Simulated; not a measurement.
## Electronic structure of SnO in real space

Input

```
crystal:
  lattice:
    - [2.4489652718, -2.8016162709, 0.0]
    - [2.4489652718, 2.8016162709, 0.0]
    - [0.0, 0.0, 10.8929975289]
  atoms:
    - { symbol: Sn, position: [6.44613e-05, -6.44613e-05, -0.0141813991] }
    - { symbol: Sn, position: [-6.44613e-05, 6.44613e-05, 0.4858186009] }
    - { symbol: Sn, position: [0.4996782207, 0.5003217793, 0.2711709667] }
    - { symbol: Sn, position: [0.5003217793, 0.4996782207, 0.7711709667] }
    - { symbol: O, position: [0.9998128461, 0.5000024912, 0.3785052162] }
    - { symbol: O, position: [0.0001871539, 0.4999975088, 0.8785052162] }
    - { symbol: O, position: [0.4999975088, 0.0001871539, 0.3785052162] }
    - { symbol: O, position: [0.5000024912, 0.9998128461, 0.8785052162] }
kpoints:
  mp_grid: { grid: [8, 8, 3] }
scf:
  occupations: { method: fermi_dirac, width: 0.02 }
hamiltonian:
  xc: pbe
  pseudopotentials: { kind: paw, frozen_core: stored }
output:
  forces: true
  stress: true
  populations: true
  efg: { quadrupole_moments_barn: { Sn: -0.132, O: -0.02558 } }
  write_density: true
  write_potential: true
  elf: true
  volumetric_format: npy
relax:
  f_tol: 0.02
  max_steps: 60
```

Command:

```sh
dft run input.yaml --threads 1 --pin off --max-ram 3072MiB --backend cpu --events-out ev --progress --plain --runs-dir out
```

The fields are those of the relaxed geometry.

Space group Cmme (the run itself found Cmc21); computed pressure about 5 GPa in this cell.

Level of theory: DFT, PBE, plane-wave PAW, default files, scalar-relativistic, frozen cores.

The density is the valence pseudo-density of a PAW calculation; it isn't the true density close to the nuclei.

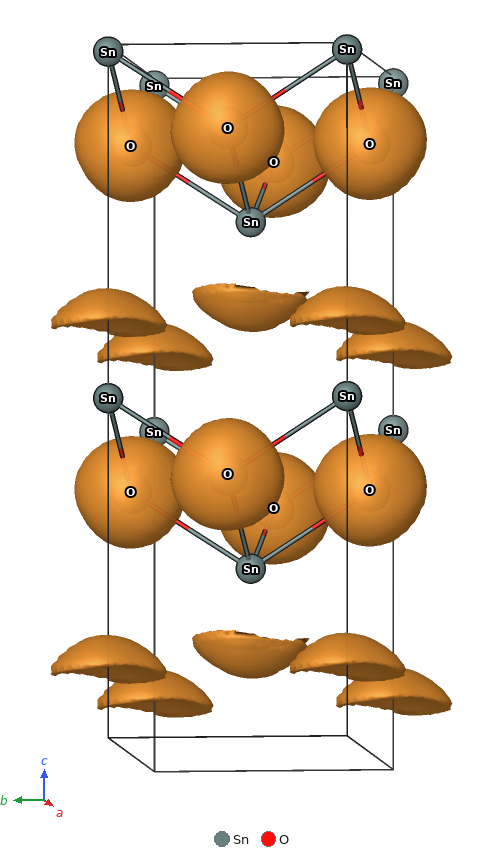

Figure 1. Isosurface of the ELF at 0.65 (orange), seen at an oblique angle. Core shells and regions of very low density are left out. Sticks mark near contacts.

What do the ELF domains correspond to?

The surface consists of four lobes on Sn, pointing away from the bonds (lone pairs) and four regions wrapped around O (the valence shell of each), counted in one cell of 8 atoms. Regions shared between cells count once. Profiles from the grid: Sn–O (2.22 Å): the ELF peaks at about 0.85 in the valence shell of O, 0.6 Å from its nucleus, and is about 0.20 at the midpoint: no localised pair shows between them.

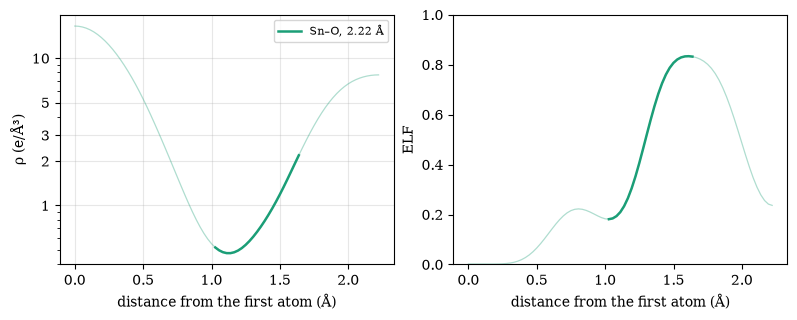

Figure 2. Valence charge density (pseudo) and electron localisation function along straight lines between neighbouring atoms. Thin, pale parts lie inside the atomic spheres.

What can be read from the curves?

Sn–O (2.22 Å): ρ at the midpoint is about 0.47 e/Å³; the ELF peaks at about 0.85 in the valence shell of O, 0.6 Å from its nucleus, and is about 0.20 at the midpoint (no shared electron pair shows on this line).

Cost: the run behind this (8 atoms in its input) took 3 min (wall time) on one thread of Intel Xeon at 2.5 GHz (Skylake/Cascade Lake), with a peak memory of 0.58 GiB. The host was shared, and the program was a development build.
